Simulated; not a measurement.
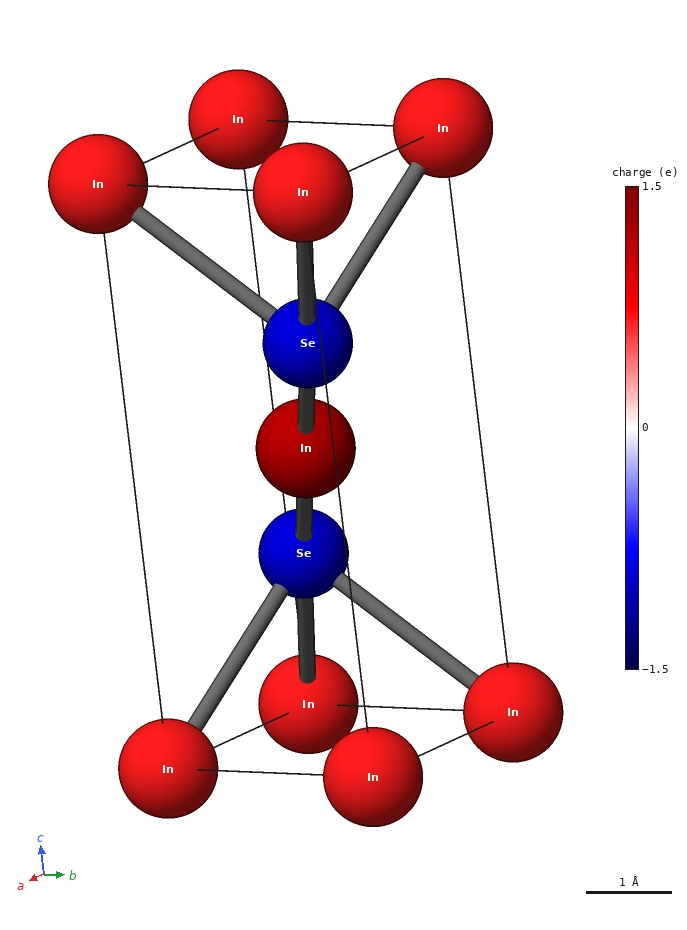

This ball-and-stick model is shown slightly off an axis. The wireframe shows the cell (the run's own, in a reduced setting). The atoms of this InSe cell are coloured by their Bader charge.

Electronic-structure method: DFT r2SCAN, scalar-relativistic, plane waves, PAW. Parameters: an energy cutoff of 500 eV, k-points about 0.15 Å⁻¹ apart, Gaussian smearing of 0.1 eV, no spin polarisation.

Q: Summarise the charge transfer.

A: Most positive: In; most negative: Se. Charges: about In +0.7 to +1.2 e; Se -0.9 e.

The structure was taken from a structure type filled with these elements by a generator (whether the compound takes this form wasn't checked). Earlier steps of the study may have refined or changed the cell and positions. A calculation with the program used it as input.

Cost: the r2SCAN single point behind this (4 atoms in its input) took 2 min on one thread of AMD EPYC 9R14 (Zen 4), with a peak memory of 1.5 GiB. The host was shared with other jobs. The program was a development build.
